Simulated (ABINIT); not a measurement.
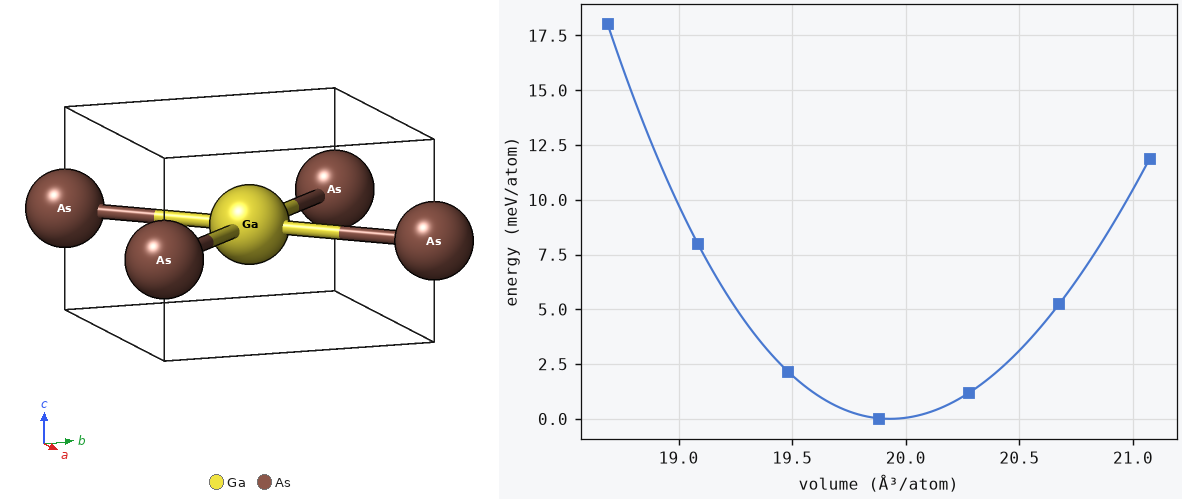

The plot gives the computed energy against volume for GaAs, space group P4/mmm (No. 123) (cell built by us, not taken from a database). The conventional cell is drawn beside the plot.

Starting cell:
```xyz
2
Lattice="3.8101 0.0000 0.0000 0.0000 3.8101 0.0000 0.0000 0.0000 2.7389" Properties=species:S:1:pos:R:3 pbc="T T T"
Ga    1.9051    1.9051    1.3695
As    0.0000    0.0000    1.3695
```

Calculation (ABINIT 10.8.3): plane-wave DFT, no spin polarisation; energies at scaled volumes of the given cell, shape and fractions fixed, counted from the fit's minimum, third-order Birch-Murnaghan fit. Level: PBE.

- k mesh: 7×7×10
- occupations: Fermi–Dirac
- smearing width: 0.05 eV
- potentials: JTH PAW PBE v2.0
- wave cutoff: 462.6 eV
- program settings: ecut fine grid 925.187 eV

From this curve and the settings, what does the calculation give for the pressure at the same points?

The pressure falls from 4.79 GPa at volume 18.69 Å³/atom to −3.30 GPa at 21.07 Å³/atom, and changes sign near 19.89 Å³/atom.

```json
{"volume (Å³/atom)": "18.69", "pressure (GPa)": "4.79"}
{"volume (Å³/atom)": "19.09", "pressure (GPa)": "3.02"}
{"volume (Å³/atom)": "19.48", "pressure (GPa)": "1.44"}
{"volume (Å³/atom)": "19.88", "pressure (GPa)": "0.02"}
{"volume (Å³/atom)": "20.28", "pressure (GPa)": "-1.23"}
{"volume (Å³/atom)": "20.68", "pressure (GPa)": "-2.29"}
{"volume (Å³/atom)": "21.07", "pressure (GPa)": "-3.30"}
```

Note: pressures at fixed basis lie under the slope of the energies; shape and atomic fractions are frozen while scaling, which makes layered, chain and framework solids too stiff.

The PBE equation of state behind this (2 atoms in its input) needed 2.8 min (wall time) on one thread of Arm Neoverse V1. Launch command: `abinit run.abi > log 2>&1`. The host was shared with other jobs.
